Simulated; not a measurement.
# Photoemission of C(111) with F on 75 % of the top atoms and H on the rest

Aim: core-level components, unfolded bands and work function of C(111) with F on 75 % of the top atoms and H on the rest.

Program: an electronic-structure code. Level of theory: DFT, PBE, plane-wave PAW, default files, scalar-relativistic. Results are calculated unless marked as measured.

**1. Set-up**

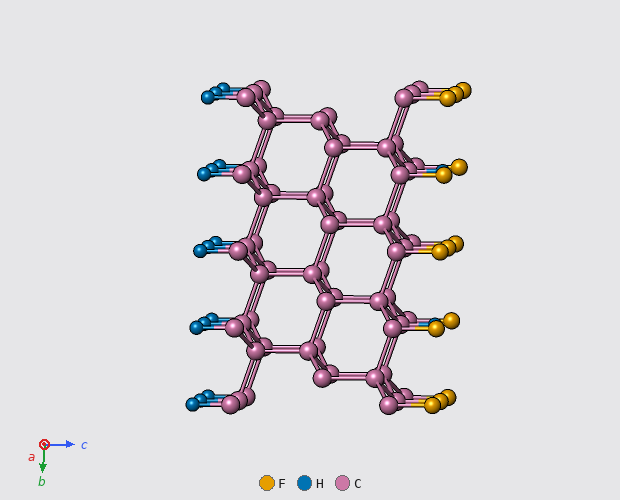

Start, viewed from the side, with the c axis across the page; fluorine orange, hydrogen blue, carbon pink. 1×2×1 cells are drawn. Some periodic images of atoms are drawn too.

The cell holds 32 atoms: 3 F, 5 H and 24 C. Cell: a = 5.044 Å, b = 5.044 Å, c = 21.024 Å, α = 90.0°, β = 90.0°, γ = 60.0°. It derives from C. How the cell was made: terminated face; group: F; share of top atoms: 0.75; rest: H; oxygen in back bonds: 0; lower face: H. Regions: ad, 4 atoms (3 F and 1 H); L1, 4 atoms (4 C); L2, 4 atoms (4 C); L3, 4 atoms (4 C); mid, 4 atoms (4 C); rest, 12 atoms (8 C and 4 H). Vacuum lies along c.

**2. Relaxation**

The cut or typed positions aren't at rest, and spectra shift with geometry, so the relaxation comes first. 12 atoms are held to stand for the bulk. A dipole correction cancels the field between unlike faces.

input.yaml reads:

```yaml
crystal:
  lattice:
    - [5.044499777, 0.0, 0.0]
    - [2.5222498885, 4.3686649563, 0.0]
    - [0.0, 0.0, 21.0236689229]
  atoms:
    - { symbol: F, position: [0.0, 0.0, 0.667041941] }
    - { symbol: F, position: [0.5, 0.0, 0.667041941] }
    - { symbol: F, position: [0.0, 0.5, 0.667041941] }
    - { symbol: H, position: [0.5, 0.5, 0.654674927] }
    - { symbol: C, position: [0.0, 0.0, 0.606158182] }
    - { symbol: C, position: [0.5, 0.0, 0.606158182] }
    - { symbol: C, position: [0.0, 0.5, 0.606158182] }
    - { symbol: C, position: [0.5, 0.5, 0.606158182] }
    - { symbol: C, position: [0.833333333, 0.333333333, 0.581669016] }
    - { symbol: C, position: [0.333333333, 0.333333333, 0.581669016] }
    - { symbol: C, position: [0.833333333, 0.833333333, 0.581669016] }
    - { symbol: C, position: [0.333333333, 0.833333333, 0.581669016] }
    - { symbol: C, position: [0.833333333, 0.333333333, 0.50820152] }
    - { symbol: C, position: [0.333333333, 0.333333333, 0.50820152] }
    - { symbol: C, position: [0.833333333, 0.833333333, 0.50820152] }
    - { symbol: C, position: [0.333333333, 0.833333333, 0.50820152] }
    - { symbol: C, position: [0.166666667, 0.166666667, 0.483712355] }
    - { symbol: C, position: [0.666666667, 0.166666667, 0.483712355] }
    - { symbol: C, position: [0.166666667, 0.666666667, 0.483712355] }
    - { symbol: C, position: [0.666666667, 0.666666667, 0.483712355] }
    - { symbol: C, position: [0.166666667, 0.166666667, 0.410244859] }
    - { symbol: C, position: [0.666666667, 0.166666667, 0.410244859] }
    - { symbol: C, position: [0.166666667, 0.666666667, 0.410244859] }
    - { symbol: C, position: [0.666666667, 0.666666667, 0.410244859] }
    - { symbol: C, position: [0.0, 0.0, 0.385755694] }
    - { symbol: C, position: [0.5, 0.0, 0.385755694] }
    - { symbol: C, position: [0.0, 0.5, 0.385755694] }
    - { symbol: C, position: [0.5, 0.5, 0.385755694] }
    - { symbol: H, position: [0.0, 0.0, 0.332958059] }
    - { symbol: H, position: [0.5, 0.0, 0.332958059] }
    - { symbol: H, position: [0.0, 0.5, 0.332958059] }
    - { symbol: H, position: [0.5, 0.5, 0.332958059] }
kpoints:
  mp_grid: { grid: [6, 6, 1] }
scf:
  occupations: { method: fermi_dirac, width: 0.02 }
  n_extra_bands: 23
hamiltonian:
  xc: pbe
  pseudopotentials: { kind: paw }
output:
  forces: true
  write_potential: true
  volumetric_format: []
efield:
  axis: 3
  dipole_correction: true
relax:
  f_tol: 0.03
  max_steps: 70
  constraints: [{ sites: [20, 21, 22, 23, 24, 25, 26, 27, 28, 29, 30, 31] }]
```

Run with:

```sh
> dft run input.yaml --threads 4 --pin off --max-ram 11264MiB --backend cpu --events-out ev --progress --plain --runs-dir out
```

Numbers of over 12 decimals in the logs are rounded to 6 here.

The log of the run:

```text
scf.n_extra_bands = 23 over 61 filled bands (N_el = 122.0): the run solves 84 bands
Engine: dft, aarch64-unknown-linux-gnu
Pseudopotentials: kind: paw
Pseudopotential: F, paw, valence charge 7, recommended cutoff 420 eV (normal), F.paw
Pseudopotential: H, paw, valence charge 1, recommended cutoff 420 eV (normal), H.paw
Pseudopotential: C, paw, valence charge 4, recommended cutoff 420 eV (normal), C.paw
Functional definition: PBE
  parameter kappa = 0.804
  parameter beta = 0.066725
  exchange = pbe_x(kappa = kappa, mu = beta*pi^2/3)
  correlation = pbe_c(beta = beta)
Crystal: 32 atoms, lattice volume = 463.314 Å³
Basis set: ecut = 420 eV, 9137 PW (Γ), exchange–correlation on 72×72×288 points (8 copies of the dense FFT grid, shifted against one another)
Bands: 84, of which v1, the nominal top of the filled ones, is band 61 counted from 1 (60 counted from 0)
Symmetry: 6 space group operations
Space group: P3m1 (ITA 156), of the structure as read, at distance tolerance 7.7e-5 Å
k-points: 7 of 36 (time reversal used)
Non-local potential: F, projectors of the file, l = 0: 2, l = 1: 2, l = 2: 1
Non-local potential: H, projectors of the file, l = 0: 2, l = 1: 1
Non-local potential: C, projectors of the file, l = 0: 2, l = 1: 2, l = 2: 1
PAW form: soft (Blöchl's): semilocal exchange-correlation on the pseudo side does not see the compensation charge
PAW one-centre angular grid: F, 110 points (default); XC on 64 Gauss nodes
PAW one-centre angular grid: H, 110 points (default); XC on 64 Gauss nodes
PAW one-centre angular grid: C, 110 points (default); XC on 64 Gauss nodes
Initial density: superposition of atomic densities (neutral atoms: chi_scale 0, normalization atom), corrected by the library's trained network
Initial wavefunctions: pseudopotential atomic-orbital guess
Functional: x = pbe(κ = 0.804, μ = 0.219515), c = pbe(β = 0.066725)
SCF iter   1: F=—  HF=-8522.259126 eV  |F-HF|=—  |Δ(HF+E_count)|=         —  Δρ=4.37e-3  dr2=4.71e-1  ethr=1.77e-3  p=0.003 e·Å  D=9.97e-4 V/Å  ΔV_dip=-0.02 eV  dr2_dipole=3.11e-1  V_vac-E_F(+/−)=3.05/3.08 eV  ⟨swp⟩=16.0  Hψ=4857  notcnv=0  defer=33
efield: sawtooth ramp at fractional position 0.9500 (placed from the atoms, in the widest stretch of the axis that holds none; the zero of the levels goes with the place), width 0.1000; the density the first Hamiltonian is built on has a dipole p = 0.003 e·Å; the dipole correction subtracts the counter field D = 9.97e-4 V/Å, which shifts the + side's vacuum level by -0.02 eV against the − side's; the planar-averaged density in the ramp window peaks in size at 1.3e-4 e/Å³
preconditioner: auto → Resta (q_TF=auto, 2.184 Å⁻¹)  ε∞=2.3  [insulator: Δε(μ)=3.550 eV  Ē_g=16.419 eV  σ=0.020 eV  W_gap=1.00  n_scr=80 (ndim 8)  ℏωp=19.1 eV  f_vac=0.567  D(μ)=0.00/eV (n_scr^D=0)  ε∞_Penn≈2.3  vacuum switching on, ρ_ref=2.0e-2 e/Å³]
SCF iter   2: F=—  HF=-8522.132330 eV  |F-HF|=—  |Δ(HF+E_count)|=   1.27e-1  Δρ=3.52e-3  dr2=5.65e-2  ethr=3.86e-4  p=-0.302 e·Å  D=-1.18e-1 V/Å  ΔV_dip=2.48 eV  dr2_dipole=4.59e-3  V_vac-E_F(+/−)=4.77/2.29 eV  ⟨swp⟩=3.9  Hψ=1021  notcnv=0  defer=119
SCF iter   3: F=—  HF=-8522.125609 eV  |F-HF|=—  |Δ(HF+E_count)|=   6.72e-3  Δρ=1.55e-3  dr2=6.62e-3  ethr=4.63e-5  p=-0.284 e·Å  D=-1.11e-1 V/Å  ΔV_dip=2.33 eV  dr2_dipole=4.50e-4  V_vac-E_F(+/−)=4.65/2.32 eV  ⟨swp⟩=3.9  Hψ=860  notcnv=0  defer=119
SCF iter   4: F=—  HF=-8522.127983 eV  |F-HF|=—  |Δ(HF+E_count)|=   2.37e-3  Δρ=3.10e-4  dr2=4.61e-4  ethr=5.43e-6  p=-0.323 e·Å  D=-1.26e-1 V/Å  ΔV_dip=2.65 eV  dr2_dipole=7.45e-5  V_vac-E_F(+/−)=4.81/2.16 eV  ⟨swp⟩=3.9  Hψ=1032  notcnv=0  defer=121
SCF iter   5: F=—  HF=-8522.127947 eV  |F-HF|=—  |Δ(HF+E_count)|=   3.60e-5  Δρ=1.44e-4  dr2=5.91e-5  ethr=3.78e-7  p=-0.328 e·Å  D=-1.28e-1 V/Å  ΔV_dip=2.70 eV  dr2_dipole=2.88e-6  V_vac-E_F(+/−)=4.83/2.14 eV  ⟨swp⟩=3.9  Hψ=999  notcnv=0  defer=121
SCF iter   6: F=-8522.127949 eV  HF=-8522.127947 eV  |F-HF|=2.02e-6  |Δ(HF+E_count)|=   5.05e-7  Δρ=2.88e-5  dr2=3.20e-6  ethr=1.84e-8  p=-0.330 e·Å  D=-1.29e-1 V/Å  ΔV_dip=2.71 eV  dr2_dipole=1.31e-8  V_vac-E_F(+/−)=4.84/2.14 eV  ⟨swp⟩=13.0  Hψ=6103  notcnv=0
SCF 1 converged in 6 iterations: F = -8522.127949 eV  dr2 = 3.20e-6
  greatest PAW one-centre occupation: 0.935 electrons in one spin orbital (limit 2), on the F atom at site 2 (counted from 0), in its partial waves of l = 0
relax step   1: F+E_penalty+E_count = -8522.12794892 eV  Δ(F+E_penalty+E_count) = +0.000e0 eV  max|allowed force component| = 4.846e0 eV/Å  Δτ_max = 0.0000 Å  (6 SCF iters, dr2 threshold 2.25e-5 eV, accepted)
Initial density: handed on by an earlier stage of this run
Initial wavefunctions: those handed on with the density
iter 1 solved again at ethr=1.44e-4 eV; its pass at ethr=3.10e-3 eV (dr2=1.75e-1 eV) is discarded
SCF iter   1: F=—  HF=-8522.798110 eV  |F-HF|=—  |Δ(HF+E_count)|=         —  Δρ=1.18e-2  dr2=1.74e-1  ethr=1.44e-4  p=-0.330 e·Å  D=-1.29e-1 V/Å  ΔV_dip=2.71 eV  dr2_dipole=9.45e-3  V_vac-E_F(+/−)=4.84/2.14 eV  ⟨swp⟩=2.0  Hψ=2086  notcnv=0  defer=127
efield: sawtooth ramp at fractional position 0.9500 (handed on by an earlier solve), width 0.1000; the density the first Hamiltonian is built on has a dipole p = -0.330 e·Å; the dipole correction subtracts the counter field D = -1.29e-1 V/Å, which shifts the + side's vacuum level by +2.71 eV against the − side's; the planar-averaged density in the ramp window peaks in size at 5.5e-6 e/Å³
preconditioner: auto → Resta (q_TF=auto, 2.184 Å⁻¹)  ε∞=2.4  [insulator: Δε(μ)=2.707 eV  Ē_g=16.001 eV  σ=0.020 eV  W_gap=1.00  n_scr=80 (ndim 8)  ℏωp=19.1 eV  f_vac=0.567  D(μ)=0.00/eV (n_scr^D=0)  ε∞_Penn≈2.4  vacuum switching on, ρ_ref=1.9e-2 e/Å³]
SCF iter   2: F=—  HF=-8522.754966 eV  |F-HF|=—  |Δ(HF+E_count)|=   4.31e-2  Δρ=5.06e-3  dr2=2.31e-2  ethr=1.43e-4  p=-0.378 e·Å  D=-1.48e-1 V/Å  ΔV_dip=3.10 eV  dr2_dipole=3.93e-4  V_vac-E_F(+/−)=5.21/2.11 eV  ⟨swp⟩=3.3  Hψ=939  notcnv=0  defer=127
SCF iter   3: F=—  HF=-8522.753983 eV  |F-HF|=—  |Δ(HF+E_count)|=   9.83e-4  Δρ=8.62e-4  dr2=8.65e-4  ethr=1.89e-5  p=-0.390 e·Å  D=-1.52e-1 V/Å  ΔV_dip=3.20 eV  dr2_dipole=1.47e-5  V_vac-E_F(+/−)=5.33/2.12 eV  ⟨swp⟩=3.1  Hψ=1067  notcnv=0  defer=127
SCF iter   4: F=—  HF=-8522.754128 eV  |F-HF|=—  |Δ(HF+E_count)|=   1.44e-4  Δρ=3.12e-4  dr2=1.42e-4  ethr=7.09e-7  p=-0.392 e·Å  D=-1.53e-1 V/Å  ΔV_dip=3.22 eV  dr2_dipole=2.10e-6  V_vac-E_F(+/−)=5.33/2.12 eV  ⟨swp⟩=3.6  Hψ=1230  notcnv=0  defer=127
[...]
SCF iter   2: F=—  HF=-8522.906683 eV  |F-HF|=—  |Δ(HF+E_count)|=   6.16e-5  Δρ=2.63e-4  dr2=5.84e-5  ethr=3.40e-7  p=-0.449 e·Å  D=-1.75e-1 V/Å  ΔV_dip=3.69 eV  dr2_dipole=3.62e-9  V_vac-E_F(+/−)=5.83/2.15 eV  ⟨swp⟩=2.0  Hψ=1104  notcnv=0  defer=124
SCF iter   3: F=—  HF=-8522.906796 eV  |F-HF|=—  |Δ(HF+E_count)|=   1.14e-4  Δρ=7.82e-5  dr2=8.01e-6  ethr=4.78e-8  p=-0.449 e·Å  D=-1.75e-1 V/Å  ΔV_dip=3.69 eV  dr2_dipole=2.59e-7  V_vac-E_F(+/−)=5.83/2.15 eV  ⟨swp⟩=2.0  Hψ=900  notcnv=0  defer=124
SCF iter   4: F=—  HF=-8522.906798 eV  |F-HF|=—  |Δ(HF+E_count)|=   1.53e-6  Δρ=2.15e-5  dr2=9.84e-7  ethr=6.56e-9  p=-0.449 e·Å  D=-1.75e-1 V/Å  ΔV_dip=3.68 eV  dr2_dipole=8.07e-8  V_vac-E_F(+/−)=5.83/2.15 eV  ⟨swp⟩=2.0  Hψ=891  notcnv=0  defer=124
SCF iter   5: F=-8522.906798 eV  HF=-8522.906798 eV  |F-HF|=6.17e-8  |Δ(HF+E_count)|=   2.86e-9  Δρ=5.21e-6  dr2=9.26e-8  ethr=8.20e-11  p=-0.449 e·Å  D=-1.75e-1 V/Å  ΔV_dip=3.68 eV  dr2_dipole=1.00e-8  V_vac-E_F(+/−)=5.83/2.15 eV  ⟨swp⟩=9.7  Hψ=4893  notcnv=0
SCF 5 converged in 5 iterations: F = -8522.906798 eV  dr2 = 9.26e-8
relax step   5: F+E_penalty+E_count = -8522.90679784 eV  Δ(F+E_penalty+E_count) = -2.074e-4 eV  max|allowed force component| = 1.142e-2 eV/Å  Δτ_max = 0.0024 Å  (5 SCF iters, accepted)
NSCF: frozen V_eff on 7 k-points
the band table was solved once a step of the walk had ended and its energy, with any forces and stress, was formed, with the checks that follow a solve (4757 applications of the Hamiltonian). They found nothing against the state; the energy, forces and stress were not computed again (output.eigenvalues in the input reference)
WARN: The output density's exchange-correlation potential varies sharply where the density is thin. Do not read a vacuum level from v_tot or v_xc, or from such a field of the output density. On a cell that repeats whose density bears no net charge and no dipole along the vacuum's axis use v_es (v_loc + v_h of the components); under efield.dipole_correction with no amplitude use v_es + v_field, which holds any externa [...]
SCF converged after 5 iterations
Free energy (F): -8522.906798 eV
Harris-Foulkes:  -8522.906798 eV  (|F-HF|=6.17e-8)
Internal energy: -8522.906798 eV  (E = F + TS)
E sigma→0 (E₀):  -8522.906798 eV
Fermi energy:    2.152736 eV
Dipole field:    D = -0.175151 V/Å  (p = -0.448463 e·Å, saw-weighted, corrected)
Work function:   Φ+ = 5.8321 eV   Φ− = 2.1499 eV
Levels:          The Fermi level and band energies are counted from a zero that moves with the ramp; work functions are not
--- Per-component energies (eV) ---
  E_band       = -977.593342
  E_kinetic    = 2894.381792
  E_local      = -89528.083302  (includes V_loc(G=0)·N_el)
  E_nonlocal   = 868.705417
  E_hartree    = 43474.279027
  E_xc         = -1449.246606
  E_vxc        = -1810.451533  (∫ρ·V_xc dr)
  E_paw        = -2985.064952  (= ΣΔE_a)
  E_vpaw       = -360.760255  (= ΣTr[D̂ρ^β])
  E_aug_tail   = -0.000382  (compensation charges beyond the density's cutoff)
  E_efield     = 0.039274  (sawtooth field / dipole correction)
  E_vefield    = 10.057509  (∫n·V_field dr)
  E_ewald      = 38202.082934
  E_smearing   = -0.000000  (= −TS)
  E_closure    = 0.000000  (closes the sum)
  Σ components = -8522.906798   (vs F -8522.906798, Δ=0.00e0)
--- Forces (eV/Å), atoms counted from 1 ---
  atom   1  F     -0.00021091    -0.00012177    -0.00008190
  atom   2  F      0.00021091    -0.00012177    -0.00008190
  atom   3  F      0.00000000     0.00024354    -0.00008190
  atom   4  H     -0.00000000     0.00000000    -0.00376360
  atom   5  C     -0.00536806    -0.00309925    -0.00774403
  atom   6  C      0.00536806    -0.00309925    -0.00774403
  atom   7  C      0.00000000     0.00619850    -0.00774403
  atom   8  C      0.00000000    -0.00000000     0.00591161
  atom   9  C     -0.00006171     0.00003563     0.00044967
  atom  10  C      0.00006171     0.00003563     0.00044967
  atom  11  C     -0.00000000     0.00000000     0.00328542
  atom  12  C     -0.00000000    -0.00007126     0.00044967
  atom  13  C     -0.00015719     0.00009075    -0.00384626
  atom  14  C      0.00015719     0.00009075    -0.00384626
  atom  15  C     -0.00000000    -0.00000000    -0.00239954
  atom  16  C      0.00000000    -0.00018151    -0.00384626
  atom  17  C      0.00000000     0.00000000     0.00664772
  atom  18  C      0.00000000    -0.00250449     0.01142167
  atom  19  C     -0.00216895     0.00125224     0.01142167
  atom  20  C      0.00216895     0.00125224     0.01142167
  atom  21  C     -0.00000000    -0.00000000    -0.90282637
  atom  22  C     -0.00000000     0.00254161    -0.88407957
  atom  23  C      0.00220110    -0.00127080    -0.88407957
  atom  24  C     -0.00220110    -0.00127080    -0.88407957
  atom  25  C      0.00132440     0.00076464     0.76989332
  atom  26  C     -0.00132440     0.00076464     0.76989332
  atom  27  C      0.00000000    -0.00152929     0.76989332
  atom  28  C      0.00000000     0.00000000     0.77137744
  atom  29  H     -0.00077591    -0.00044797     0.11571542
  atom  30  H      0.00077591    -0.00044797     0.11571542
  atom  31  H      0.00000000     0.00089594     0.11571542
  atom  32  H      0.00000000    -0.00000000     0.11572793
  max |Σ_I F_I| component: 8.54e-4 eV/Å
--- Band table (eV; the first three rows and the last of 7) ---
  k-point 0: bands = [... 57 lower, -0.1355, -0.1355, 0.7885, 0.7885, 3.5031, 5.2636, 5.9971, 6.1068, ... 19 higher]
  k-point 1: bands = [... 57 lower, -0.7518, -0.3975, 0.1328, 0.5511, 3.6723, 5.4699, 5.8873, 6.2902, ... 19 higher]
  k-point 2: bands = [... 57 lower, -1.2997, -0.9528, -0.9133, -0.0184, 4.1609, 5.6236, 6.0335, 6.2461, ... 19 higher]
  k-point 6: bands = [... 57 lower, -1.7892, -1.3653, -1.1799, -0.7933, 5.4483, 5.4506, 5.4506, 6.9913, ... 19 higher]
--- Relaxed structure (5 steps of the walk, 5 accepted, 0 SCFs on fresh bases) ---
  F+E_penalty+E_count = -8522.90679784 eV   max|allowed force component| = 1.142e-2 eV/Å
  atoms:
    - { symbol: F, position: [-0.000112093, -0.000112093, 0.671556] }
    - { symbol: F, position: [0.500224, -0.000112093, 0.671556] }
    - { symbol: F, position: [-0.000112093, 0.500224, 0.671556] }
    - { symbol: H, position: [0.5, 0.5, 0.658423] }
    - { symbol: C, position: [0.000293514, 0.000293514, 0.605725] }
    - { symbol: C, position: [0.499413, 0.000293514, 0.605725] }
    - { symbol: C, position: [0.000293514, 0.499413, 0.605725] }
    - { symbol: C, position: [0.5, 0.5, 0.606274] }
    - { symbol: C, position: [0.832064, 0.333968, 0.582168] }
    - { symbol: C, position: [0.333968, 0.333968, 0.582168] }
    - { symbol: C, position: [0.833333, 0.833333, 0.582081] }
    - { symbol: C, position: [0.333968, 0.832064, 0.582168] }
    - { symbol: C, position: [0.833700, 0.333150, 0.508310] }
    - { symbol: C, position: [0.333150, 0.333150, 0.508310] }
    - { symbol: C, position: [0.833333, 0.833333, 0.508204] }
    - { symbol: C, position: [0.333150, 0.833700, 0.508310] }
    - { symbol: C, position: [0.166667, 0.166667, 0.483720] }
    - { symbol: C, position: [0.666596, 0.166807, 0.483789] }
    - { symbol: C, position: [0.166807, 0.666596, 0.483789] }
    - { symbol: C, position: [0.666596, 0.666596, 0.483789] }
    - { symbol: C, position: [0.166667, 0.166667, 0.410245] }
    - { symbol: C, position: [0.666667, 0.166667, 0.410245] }
    - { symbol: C, position: [0.166667, 0.666667, 0.410245] }
    - { symbol: C, position: [0.666667, 0.666667, 0.410245] }
    - { symbol: C, position: [0.0, 0.0, 0.385756] }
    - { symbol: C, position: [0.5, 0.0, 0.385756] }
    - { symbol: C, position: [0.0, 0.5, 0.385756] }
    - { symbol: C, position: [0.5, 0.5, 0.385756] }
    - { symbol: H, position: [0.0, 0.0, 0.332958] }
    - { symbol: H, position: [0.5, 0.0, 0.332958] }
    - { symbol: H, position: [0.0, 0.5, 0.332958] }
    - { symbol: H, position: [0.5, 0.5, 0.332958] }
```

Elapsed: 34 s, on 4 threads of Arm Neoverse V1, shared host; peak memory 1.1 GiB; 2.1 min of CPU time.

The steps of the relaxation:

| step | energy less that of the first step (eV) | largest force component (eV/Å) |
| --- | --- | --- |
| 1 | 0.0000 | 4.8456 |
| 2 | -0.6262 | 2.1355 |
| 3 | -0.7690 | 0.5060 |
| 4 | -0.7786 | 0.0589 |
| 5 | -0.7788 | 0.0114 |

The run keeps the 6 symmetry operations that it works with, so distortions that break them were not tested.

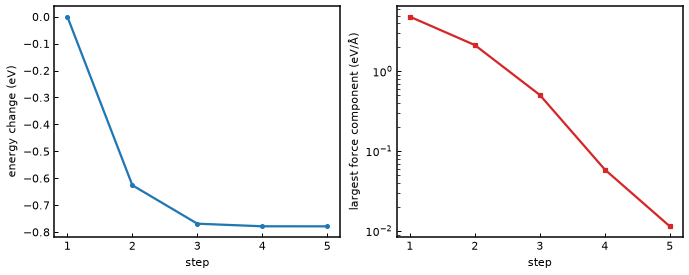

Energy and largest force along the relaxation.

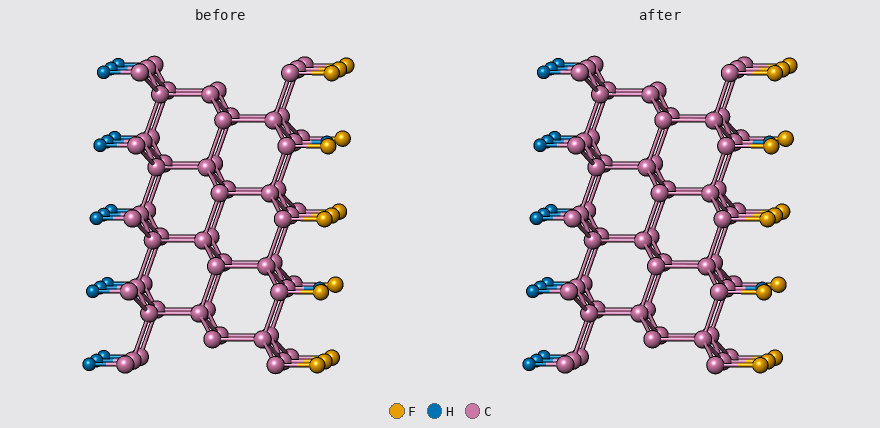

Before and after, at one scale.

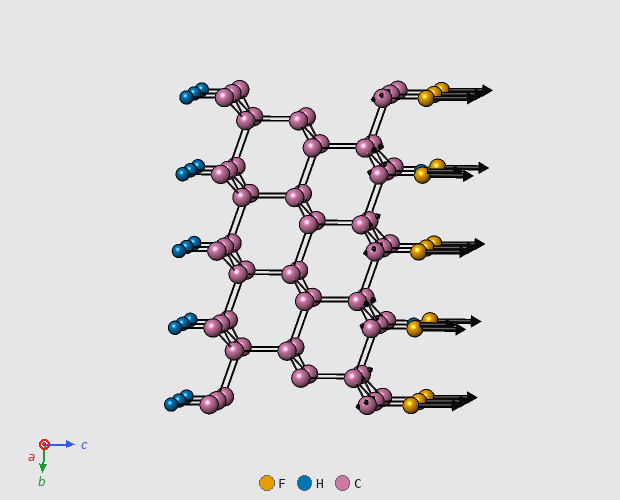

Displacements in the relaxation, exaggerated; the longest in the cell stands for 0.09 Å. 1×2×1 cells are drawn. Some periodic images of atoms are drawn too.

The atoms that moved most (Å):

| atom | dx | dy | dz | length |
| --- | --- | --- | --- | --- |
| F1 | -0.001 | 0.000 | 0.095 | 0.095 |
| F2 | 0.001 | 0.000 | 0.095 | 0.095 |
| F3 | 0.000 | 0.001 | 0.095 | 0.095 |
| H4 | 0.000 | 0.000 | 0.079 | 0.079 |
| C10 | 0.005 | 0.003 | 0.010 | 0.012 |
| C9 | -0.005 | 0.003 | 0.010 | 0.012 |
| C12 | 0.000 | -0.006 | 0.010 | 0.012 |
| C5 | 0.002 | 0.001 | -0.009 | 0.009 |

This step gave:

```
free energy                                                         : -8522.9068 eV
Fermi energy                                                        : 2.153 eV
symmetry operations                                                 : 6
gap on the k-mesh                                                   : 2.715 eV
ionisation potential, upper face                                    : 7.197 eV
upper vacuum level less the lowest empty level (Kohn–Sham affinity) : 4.483 eV
ionisation potential, lower face                                    : 3.513 eV
```

The relaxation ends 24 meV an atom lower, with a largest force component of 0.011 eV/Å on the free atoms.

(Continued in part 2 of 3.)

[Logs are printed without paths, hosts, clocks, repeated set-up lines and the standing remarks that a program may print on its own settings, such as how far it seeks lower states.]

[Hosts, paths, dates, database ids (printed as entryN), source tags and the programs' standing remarks are cut or masked in the printed files.]

[Maps of the electrostatic potential energy from the program leave out the sawtooth potential of an applied field or a dipole correction, so their vacuum need not be flat; work functions include it.]
